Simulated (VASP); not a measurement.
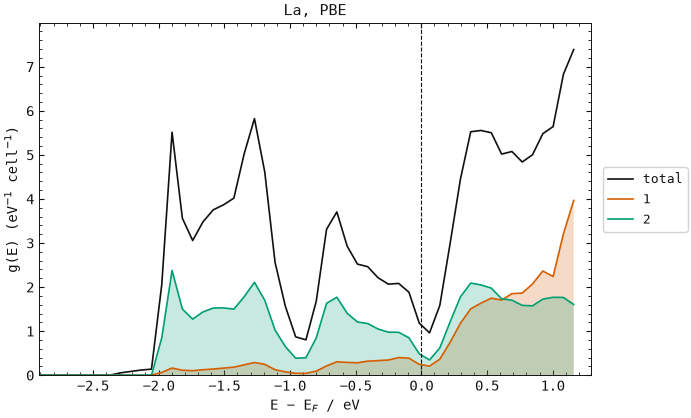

Density of states. Energies are counted from the Fermi level. The partial curves are projected inside the PAW spheres; the rest of the total lies in parts that aren't drawn and between the spheres.

Structure: diamond-type La, space group Fd-3m, 2 atoms in the primitive cell; cubic a = 6.677 Å.

Level of theory: PBE, VASP PAW PBE potentials, release 64 (La), no spin polarisation, no spin-orbit coupling, 10×10×10 k mesh in the self-consistent step, 520 eV cutoff, Fermi-Dirac smearing of 0.03 eV; code VASP 6.6.1.

Question: Assign each number in the legend. The candidates: La d, La f.

Answer: 1 is La f; 2 is La d.

Question: What is the density of states at the Fermi level?

Answer: It is a metal. The density of states is about 1.3 per eV and cell at the Fermi level (mean within 0.1 eV) and changes fast nearby: within 0.3 eV it runs from 0.96 to 4.5 per eV and cell.

The density of states was taken on a 15×15×15 mesh with the tetrahedron method. Spin-orbit coupling is left out, which matters for La. This isn't the form of La at room conditions, which is double hcp.

Run time: the VASP run behind this (2 atoms in its input) needed 1.9 min (wall time) on one MPI rank of Intel Xeon 6975P-C (Granite Rapids). Command: `mpirun -np 1 vasp_std > vasp.out`. The host was shared with other jobs.
